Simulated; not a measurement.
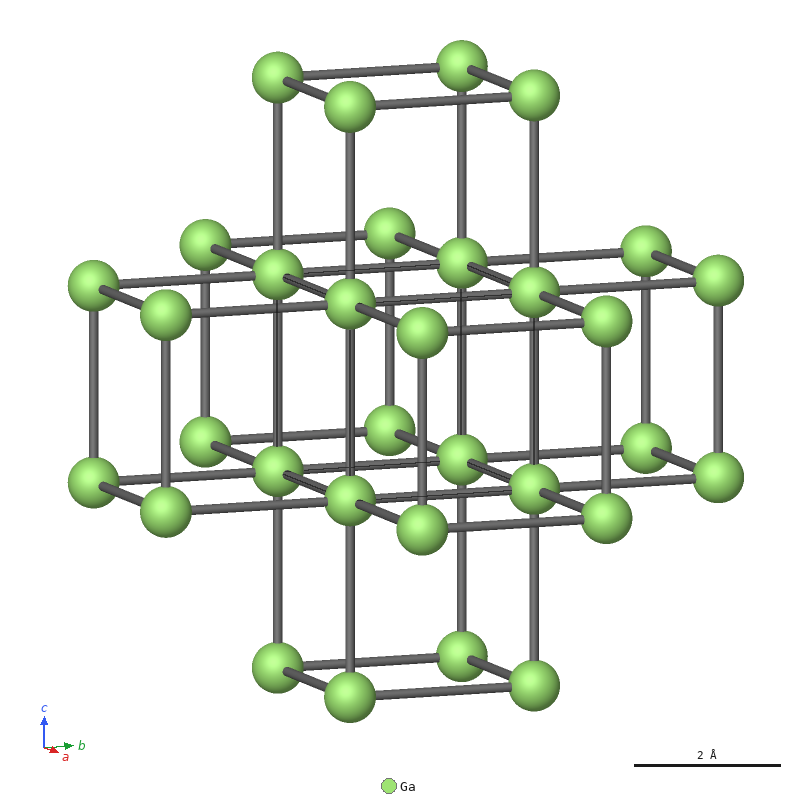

An orthographic ball-and-stick view of the structure, slightly off an axis. The wireframe shows the unit cell. Periodic images bonded to atoms of the box are shown as well.

Ga, a = 2.712 Å, b = 2.712 Å, c = 2.732 Å, α = 90.00°, β = 90.00°, γ = 90.00°. Strictly the space group is P4/mmm (No. 123, within 0.01 Å). It is a distorted form of a primitive cubic structure, space group Pm-3m (No. 221) within 0.25 Å: simple cubic (α-Po type). Source of the structure: a random cell made by a generator, so it need not be a real form of the element. Earlier steps of the study, as a rule a relaxation of our own, may have changed the cell and positions, so they can lie some per cent off the listed ones. It was the input of a calculation with the program.

This one geometry was computed with an electronic-structure code (DFT, plane waves, PAW) at three levels of theory: r2SCAN, LDA and PBE.

> Which level gives the highest pressure at this volume, and what does that say about its equilibrium volume?

Highest: PBE (0.0 GPa), which points to the largest equilibrium volume. Lowest, with the smallest volume: LDA (-5.1 GPa). Levels within 0.5 GPa of each other can't be told apart.

> How does the band gap change with the level of theory?

All levels give a metal.

> Collect the results in a table.

| level | cutoff (eV) | k-mesh of the run's cell | gap (eV) | pressure (GPa) |
| --- | --- | --- | --- | --- |
| r2SCAN | 500 | 20×20×22 | metal | -2.6 |
| LDA | 420 | 20×20×22 | metal | -5.1 |
| PBE | 420 | 20×20×22 | metal | 0.0 |

Gaps are taken on the k-mesh, the band path or extra points of each run.

Wall time of the runs: PBE single point, 46 s; LDA single point, 47 s; r2SCAN single point, 83 s. They ran on one thread of Arm Neoverse N1. Launch command: `dft run input.yaml --threads 1 --pin off --max-ram 2560MiB --backend cpu --events-out ev --progress --plain --runs-dir out`. The times give a sense of scale, and aren't a controlled comparison. The hosts were shared, and the program was a development build.
